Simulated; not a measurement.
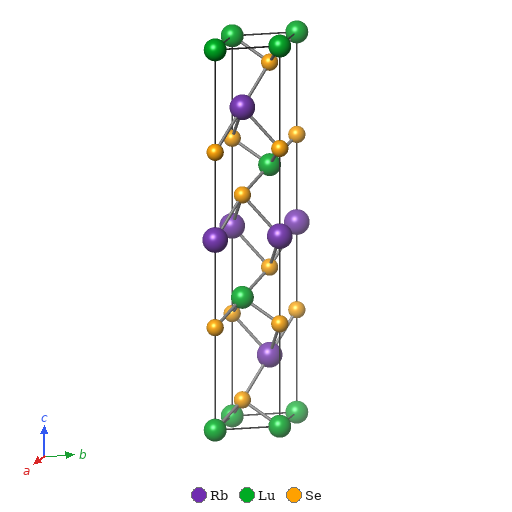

System: RbLuSe₂, space group R-3m (No. 166) (cell built by us, not taken from a database). The picture shows the conventional cell.

Structure:
```
Rb Lu Se
1.0
     2.06809    1.19401    8.02048
    -2.06809    1.19401    8.02048
     0.00000   -2.38803    8.02048
Rb Lu Se
1 1 2
Cartesian
  0.0000 0.0000 12.0307
  0.0000 0.0000 0.0000
  0.0000 0.0000 6.4844
  0.0000 0.0000 17.5770
```

Computed with an electronic-structure code: plane-wave density functional theory, PAW datasets, Gaussian smearing 0.05 eV: equation of state, the given zero-pressure cell scaled in volume with shape and atoms relaxed (as far as symmetry leaves them free). Level: RPBE with D4, no spin polarisation. The state reached is without moments.

exact exchange fraction 0; fraction rule fixed; exchange screening 0 1/Å; wave cutoff 420 eV; k mesh 6×6×6.

V(given) is 29.71 Å³/atom.

Describe the result: the energy above the given cell and pressure against V/V(given). The V/V(given) takes the values 0.96, 0.98, 1.00, 1.02, 1.04.

The energy above the given cell is 5.80 meV/atom at V/V(given) 0.96 and 5.01 meV/atom at 1.04; the lowest computed point is at V/V(given) 1.00 (0.00 meV/atom), and no other minimum shows. The pressure falls from 1.62 GPa at V/V(given) 0.96 to −1.32 GPa at 1.04, and changes sign near 1.00. The bulk modulus is 36.3 GPa. The bulk modulus pressure slope is 4.39.

| V/V(given) | energy above the given cell (meV/atom) | pressure (GPa) |
| --- | --- | --- |
| 0.96 | 5.80 | 1.62 |
| 0.98 | 1.40 | 0.77 |
| 1.00 | 0.00 | 0.00 |
| 1.02 | 1.30 | −0.69 |
| 1.04 | 5.01 | −1.32 |

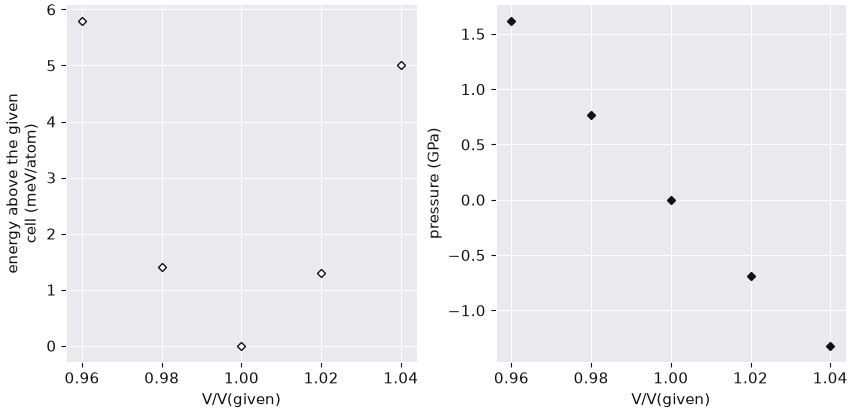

Note: no spin-orbit coupling, which matters for these elements.

Timing: 5 of the runs behind this (inputs of 4 atoms) needed 11 to 12 s of wall time each (median 11 s), on 4 threads of Arm Neoverse V1. Launch command: `dft run input.yaml --threads 4 --pin off --max-ram 6144MiB --backend cpu --events-out ev --progress --plain --runs-dir out`. The hosts were shared, so the times are rough. The program was a development build.
